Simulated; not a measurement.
**CoSi: single-point calculation**

- system: CoSi (Pm-3m, 2 atoms in the cell)
- method: DFT, PBE, PAW with the program's default frozen-core files, scalar-relativistic, no spin polarisation

Its volume is 0.94 times that of the source entry. It belongs to a series of runs on one base structure; here: volume scaled by 0.94, PAW files. Figures and captions count atoms from 1; the log counts them from 0 in places.

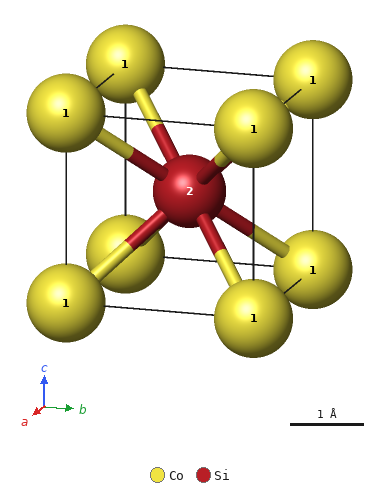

The structure as given in the input (ball-and-stick view of the cell of the calculation, seen slightly off an axis; atoms are numbered from 1 in the order of the input). Near neighbours in the crystal (not all of them lie inside the picture): Co has 8 Si at 2.36 Å; Si has 8 Co at 2.36 Å.

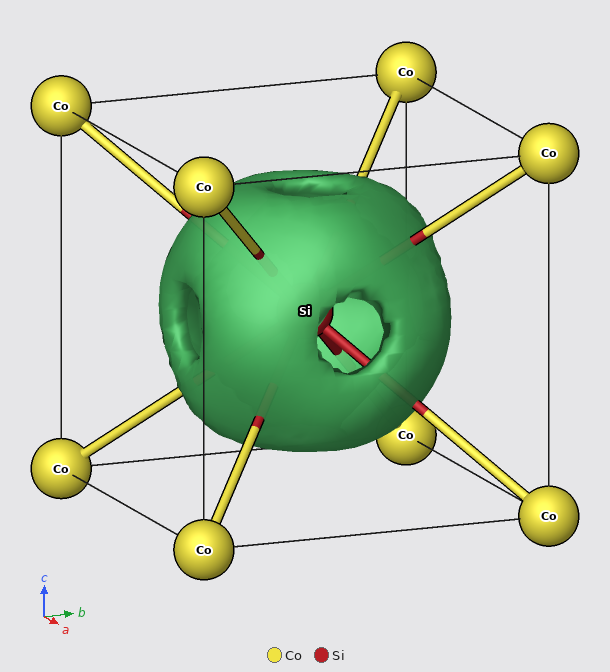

Isosurface of the ELF at 0.55 (green), seen slightly off an axis. Only the valence region is drawn (cores and ρ < 0.01 e/Å³ removed). Sticks mark near contacts. The outline is the cell set on symmetry axes. Profiles from the grid: Co–Si (2.36 Å): the ELF is about 0.45 at the midpoint. The plotted fields are those of the smooth pseudo-waves, so they aren't physical inside the PAW spheres.

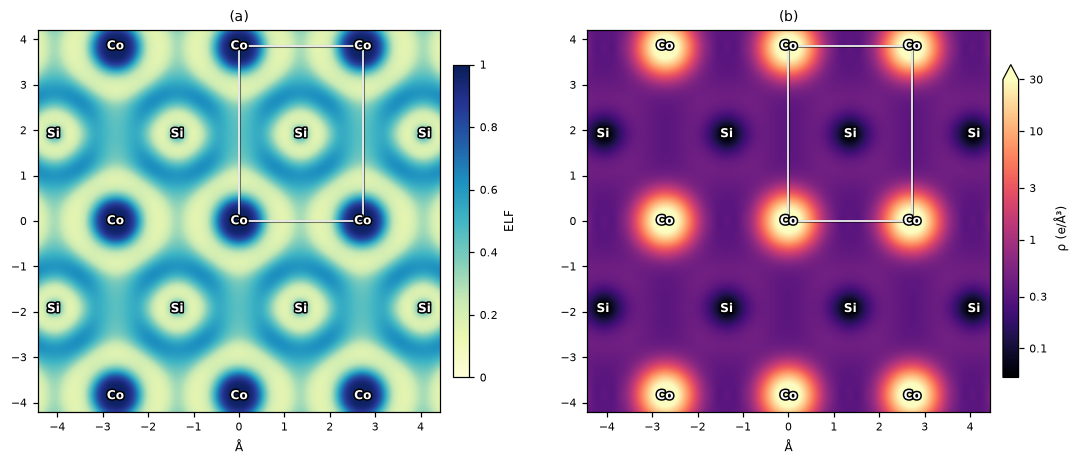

(a) ELF; (b) valence charge density (pseudo) on the (101̄) plane of the conventional cell. Atoms in the plane: Co and Si. Co–Si (2.36 Å): ρ at the midpoint is about 0.44 e/Å³; the ELF is about 0.45 at the midpoint. Away from the nuclei the density in this plane falls to 0.3 e/Å³ at its lowest. The strong features right at Co lie inside the PAW spheres (semicore, d or f shells) and say nothing about bonding.

These pictures come from the run below.

**Input file**
```yaml
crystal:
  lattice:
    - [2.7236198268, 0.0, 0.0]
    - [0.0, 2.7236198268, 0.0]
    - [0.0, 0.0, 2.7236198268]
  atoms:
    - { symbol: Co, position: [0.0, 0.0, 0.0] }
    - { symbol: Si, position: [0.5, 0.5, 0.5] }
kpoints:
  mp_grid: { grid: [14, 14, 14] }
scf:
  occupations: { method: fermi_dirac, width: 0.1 }
hamiltonian:
  xc: pbe
  pseudopotentials: { kind: paw }
output:
  forces: true
  stress: true
  eigenvalues: true
  populations: true
  write_density: true
  write_potential: true
  elf: true
  volumetric_format: npy
```

Command:
```bash
dft run input.yaml --threads 1 --pin off --max-ram 2048MiB --backend cpu --events-out ev --progress --plain --runs-dir out
```

**Output**
```
Engine: dft, aarch64-unknown-linux-gnu
Pseudopotentials: kind: paw
Pseudopotential: Co, paw, valence charge 17, recommended cutoff 420 eV (normal), Co.paw
Pseudopotential: Si, paw, valence charge 4, recommended cutoff 420 eV (normal), Si.paw
Functional definition: PBE
  parameter kappa = 0.804
  parameter beta = 0.06672455060314922
  exchange = pbe_x(kappa = kappa, mu = beta*pi^2/3)
  correlation = pbe_c(beta = beta)
Crystal: 2 atoms, lattice volume = 20.204 Å³
Basis set: ecut = 420 eV, 389 PW (Γ), exchange–correlation on 40×40×40 points (8 copies of the dense FFT grid, shifted against one another)
Bands: 15, of which v1, the nominal top of the filled ones, is band 11 counted from 1 (10 counted from 0)
Symmetry: 48 space group operations
Space group: Pm-3m (ITA 221), of the structure as read, at distance tolerance 2.7e-5 Å
k-points: 120 of 2744
Non-local potential: Co, projectors of the file, l = 0: 3, l = 1: 2, l = 2: 3, l = 3: 1
Non-local potential: Si, projectors of the file, l = 0: 2, l = 1: 2, l = 2: 2
PAW form: soft (Blöchl's): semilocal exchange-correlation on the pseudo side does not see the compensation charge
PAW one-centre angular grid: Co, 590 points (default); XC on 64 Gauss nodes
PAW one-centre angular grid: Si, 110 points (default); XC on 64 Gauss nodes
Initial density: superposition of atomic densities (neutral atoms: chi_scale 0, normalization atom), corrected by the library's trained network
Initial wavefunctions: pseudopotential atomic-orbital guess
Functional: x = pbe(κ = 0.804, μ = 0.2195149727645171), c = pbe(β = 0.06672455060314922)
SCF iter   1: F=—  HF=-5762.717071 eV  |F-HF|=—  |Δ(HF+E_count)|=         —  Δρ=8.15e-3  dr2=3.25e-3  ethr=1.77e-3  ⟨swp⟩=4.7  Hψ=8729  notcnv=0
preconditioner: auto → none  [metal: Δε(μ)=0.036 eV  Ē_g=9.889 eV  σ=0.100 eV  W_gap=0.09  n_scr=6 (ndim 8)  ℏωp=29.8 eV  f_vac=0.000  D(μ)=1.91/eV (n_scr^D=26)  sad-step TF]
SCF iter   2: F=—  HF=-5762.716544 eV  |F-HF|=—  |Δ(HF+E_count)|=   5.27e-4  Δρ=4.28e-3  dr2=9.58e-4  ethr=1.55e-5  ⟨swp⟩=2.3  Hψ=3518  notcnv=0
SCF iter   3: F=—  HF=-5762.716284 eV  |F-HF|=—  |Δ(HF+E_count)|=   2.59e-4  Δρ=3.42e-4  dr2=1.60e-5  ethr=4.56e-6  ⟨swp⟩=2.3  Hψ=3024  notcnv=0
SCF iter   4: F=—  HF=-5762.716293 eV  |F-HF|=—  |Δ(HF+E_count)|=   8.45e-6  Δρ=5.12e-5  dr2=1.32e-7  ethr=7.60e-8  ⟨swp⟩=1.9  Hψ=2519  notcnv=0
iter 5 did not close the SCF: its close was put off for the readings that it lacked (scf_convergence_deferred on its scf_iter line)
SCF iter   5: F=-5762.716293 eV  HF=-5762.716293 eV  |F-HF|=4.17e-9  |Δ(HF+E_count)|=   7.59e-8  Δρ=1.19e-5  dr2=1.74e-8  ethr=6.28e-10  ⟨swp⟩=2.1  Hψ=3023  notcnv=0
SCF iter   6: F=-5762.716293 eV  HF=-5762.716293 eV  |F-HF|=3.48e-10  |Δ(HF+E_count)|=   2.31e-9  Δρ=2.17e-6  dr2=5.68e-10  ethr=8.30e-11  ⟨swp⟩=5.3  Hψ=9061  notcnv=0
SCF 1 converged in 6 iterations: F = -5762.716293 eV  dr2 = 5.68e-10
  greatest PAW one-centre occupation: 1.001 electrons in one spin orbital (limit 2), on the Co atom at site 0 (counted from 0), in its partial waves of l = 1
SCF converged after 6 iterations
Free energy (F): -5762.716293 eV
Harris-Foulkes:  -5762.716293 eV  (|F-HF|=3.48e-10)
Internal energy: -5762.655079 eV  (E = F + TS)
E sigma→0 (E₀):  -5762.685686 eV
Entropy (-TS):   -0.061214 eV (-30.607 meV/atom)
Fermi energy:    18.723817 eV
--- Per-component energies (eV) ---
  E_band       = -204.609496
  E_kinetic    = 507.133445
  E_local      = -3413.805297  (includes V_loc(G=0)·N_el)
  E_nonlocal   = 482.076116
  E_hartree    = 1487.958932
  E_xc         = -218.576209
  E_vxc        = -257.991450  (∫ρ·V_xc dr)
  E_paw        = -2031.536348  (= ΣΔE_a)
  E_vpaw       = -497.938477  (= ΣTr[D̂ρ^β])
  E_aug_tail   = 0.000129  (compensation charges beyond the density's cutoff)
  E_ewald      = -2575.905847
  E_smearing   = -0.061214  (= −TS)
  E_closure    = -0.000000  (closes the sum)
  Σ components = -5762.716293   (vs F -5762.716293, Δ=0.00e0)
--- Forces (eV/Å), atoms counted from 1 ---
  atom   1  Co    -0.00000000     0.00000000     0.00000000
  atom   2  Si     0.00000000    -0.00000000     0.00000000
  max |Σ_I F_I| component: 2.67e-30 eV/Å
--- Stress (GPa, compression-positive) ---
       15.022656      -0.000000      -0.000000
       -0.000000      15.022656       0.000000
        0.000000       0.000000      15.022656
  P = ⅓ Tr σ = 15.0227 GPa (150.227 kbar)
--- Band table (eV; the first three rows and the last of 120) ---
  k-point 0: bands = ["-76.4680", "-39.7703", "-39.7703", "-39.7703", "3.9263", "14.6057", "14.6057", "17.3616", "17.3616", "17.3616", "21.9381", "21.9381", "21.9381", "26.5079", "26.5079"]
  k-point 1: bands = ["-76.4677", "-39.7741", "-39.7700", "-39.7700", "4.0297", "14.5455", "14.6443", "17.2612", "17.2612", "17.3700", "21.2888", "22.1245", "22.1245", "26.4606", "27.1404"]
  k-point 2: bands = ["-76.4669", "-39.7847", "-39.7691", "-39.7691", "4.3379", "14.3038", "14.7548", "17.0079", "17.0079", "17.3937", "20.0990", "22.6379", "22.6379", "26.3225", "28.2544"]
  k-point 119: bands = ["-76.4497", "-39.8297", "-39.8297", "-39.8297", "12.4616", "12.4616", "12.4616", "17.4755", "18.2598", "18.2598", "19.9688", "19.9688", "19.9688", "22.6688", "22.6688"]
--- Löwdin populations: 2 sites ---
  site symbol       q [e]
     0     Co     16.6934
     1     Si      4.0139
  spilling = 0.013938 (of n_electrons = 21.000000)
```

**File rho_z.tsv**
```
# z_ang	rho[e/angstrom^3]
# format = dft-planar-average/11
# lattice	2.723619827	0.000000000	0.000000000
# lattice	0.000000000	2.723619827	0.000000000
# lattice	0.000000000	0.000000000	2.723619827
# sites	2
# site	27	0.000000000	0.000000000	0.000000000
# site	14	1.361809913	1.361809913	1.361809913
0.000000	3.168170e0
0.136181	2.765008e0
0.272362	1.915426e0
0.408543	1.181438e0
0.544724	7.492414e-1
0.680905	5.352094e-1
0.817086	4.325600e-1
0.953267	3.812260e-1
1.089448	3.514951e-1
1.225629	3.340833e-1
1.361810	3.283155e-1
1.497991	3.340833e-1
1.634172	3.514951e-1
1.770353	3.812260e-1
1.906534	4.325600e-1
2.042715	5.352094e-1
2.178896	7.492414e-1
2.315077	1.181438e0
2.451258	1.915426e0
2.587439	2.765008e0
```

**File v_z.tsv**
```
# z_ang	v_es[eV]	v_tot[eV]
# format = dft-planar-average/11
# xc	pbe
# density_cutoff_ev	1680
# datasets	Co=:simpson_from_first_knot:soft	Si=:simpson_from_first_knot:soft
# lattice	2.723619827	0.000000000	0.000000000
# lattice	0.000000000	2.723619827	0.000000000
# lattice	0.000000000	0.000000000	2.723619827
# sites	2
# site	27	0.000000000	0.000000000	0.000000000
# site	14	1.361809913	1.361809913	1.361809913
0.000000	3.119568e0	-1.178149e1
0.136181	3.515873e0	-1.121948e1
0.272362	4.608918e0	-9.683757e0
0.408543	6.149695e0	-7.544915e0
0.544724	7.668912e0	-5.412488e0
0.680905	8.370004e0	-4.145791e0
0.817086	7.868088e0	-4.349256e0
0.953267	6.428402e0	-5.882737e0
1.089448	4.712732e0	-7.838330e0
1.225629	3.445635e0	-9.274772e0
1.361810	2.992226e0	-9.776372e0
1.497991	3.445635e0	-9.274772e0
1.634172	4.712732e0	-7.838330e0
1.770353	6.428402e0	-5.882737e0
1.906534	7.868088e0	-4.349256e0
2.042715	8.370004e0	-4.145791e0
2.178896	7.668912e0	-5.412488e0
2.315077	6.149695e0	-7.544915e0
2.451258	4.608918e0	-9.683757e0
2.587439	3.515873e0	-1.121948e1
```

**Results in brief**

| quantity | value |
| --- | --- |
| outcome | converged |
| space group (tolerance 0.01 Å) | Pm-3m (221) |
| electrons treated | 21 |
| free energy | −5762.7163 eV |
| Fermi energy | 18.724 eV |
| pressure | 15.02 GPa |
| largest force (length of the vector) | under 0.001 eV/Å |
| hardware | 1 thread of Arm Neoverse V1, 24 GiB of memory available, shared host |
| wall time | 3.2 s |
| peak memory | 0.32 GiB |

The run has no spin polarisation, so a magnetic state may lie lower. The cell is under a pressure of 15.0 GPa at this level, so it is not at its volume of zero pressure.
